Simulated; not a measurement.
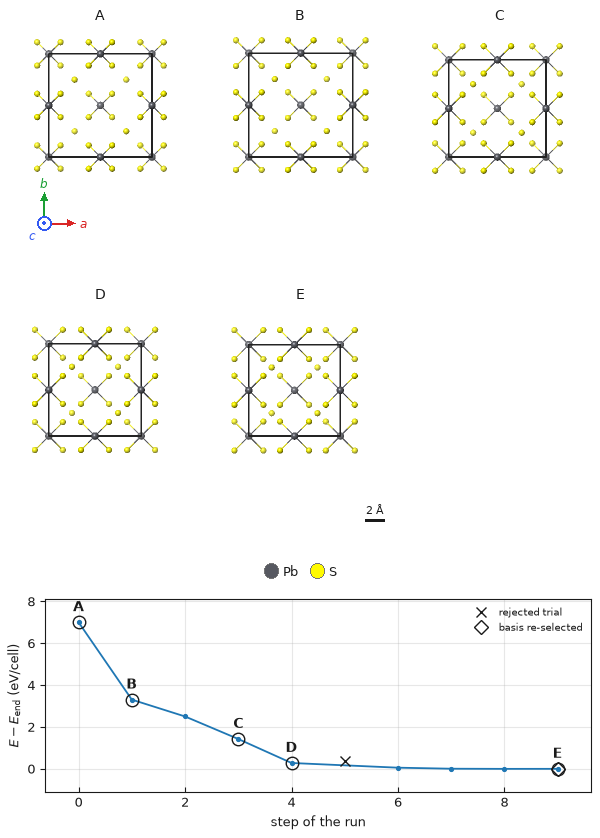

Frames of a relaxation of solid PbS5 (a generated structure, set up in F-43m) (coarse preliminary run), marked on the history of the run. The picture is a ball-and-stick view of the conventional cell (4 times the calculation's cell), seen along the c axis. Lengths and directions refer to the drawn axes.

The calculation used DFT PBE, scalar-relativistic, plane waves, PAW.

The input:
```yaml
crystal:
  lattice:
    - [0.0, 5.43919967, 5.43919967]
    - [5.43919967, 0.0, 5.43919967]
    - [5.43919967, 5.43919967, 0.0]
  atoms:
    - { symbol: Pb, position: [0.5, 0.5, 0.5] }
    - { symbol: S, position: [0.38669947, 0.38669947, 0.38669947] }
    - { symbol: S, position: [0.38669947, 0.38669947, 0.8399016] }
    - { symbol: S, position: [0.38669947, 0.8399016, 0.38669947] }
    - { symbol: S, position: [0.8399016, 0.38669947, 0.38669947] }
    - { symbol: S, position: [0.75, 0.75, 0.75] }
basis:
  ecutwfc: 420
kpoints:
  mp_grid: { grid: [4, 4, 4] }
hamiltonian:
  xc: pbe
scf:
  occupations: { method: gaussian, width: 0.1 }
  lower_state_search: "off"
output:
  forces: true
  stress: true
  eigenvalues: true
relax:
  adjacent_minimum: "off"
  f_tol: 0.04
  max_steps: 70
  cell: { stress_tol: 0.4 }
```

Run as
```bash
dft run input.yaml --threads 1 --pin off --max-ram 2560MiB --backend cpu --events-out ev --progress --plain --runs-dir out
```

**What happens along the run?**

The largest moves relative to the cell, 0.75 Å, are those of S2, S3, S4 and S5. S3 goes along [1 1 1]. Pb stays in place. Cell: a = b = c 10.878 → 9.644 Å (−11.4 %). Volume −30.3 %. Some distances before and after: S2–S3 4.206 → 2.499 Å, Pb1–S2 2.135 → 2.645 Å. The space group stays F-43m (No. 216). After 7 accepted moves (9 points after the start) the energy has fallen by 7.006 eV per cell of the calculation. Largest force component: 4.3 eV/Å at the start, 0.0065 eV/Å at the end. Pressure: 9.16 GPa at the start and 0.00 GPa at the end. The line search rejected the trial step at point 5 of the run, counted from 0. The SCF was repeated once at an unchanged geometry on a basis and grid sized afresh for the cell, which shifted the energy by 1.7 meV per cell of the calculation at most. Energy changes below include the shifts from bases selected anew. From step 0 to 1: S atoms move most (0.20 Å), volume +2.2 %, energy −3.698 eV per cell of the calculation. From step 1 to 3: S atoms move most (0.31 Å), volume −18.3 %, energy −1.882 eV per cell of the calculation. From step 3 to 4: S atoms move most (0.17 Å), volume −14.2 %, energy −1.146 eV per cell of the calculation. From step 4 to 9: S atoms move most (0.12 Å), volume −2.8 %, energy −0.280 eV per cell of the calculation.

Limits of the set-up: without a dispersion correction the spacing of layers or molecules that only dispersion holds together is unreliable.

Cost: the PBE cell relaxation behind this (6 atoms in its input) took 57 s of wall time on one thread of AMD EPYC 7B13 (Zen 3), with a peak memory of 0.54 GiB. The host was shared with other jobs. The program was a development build.
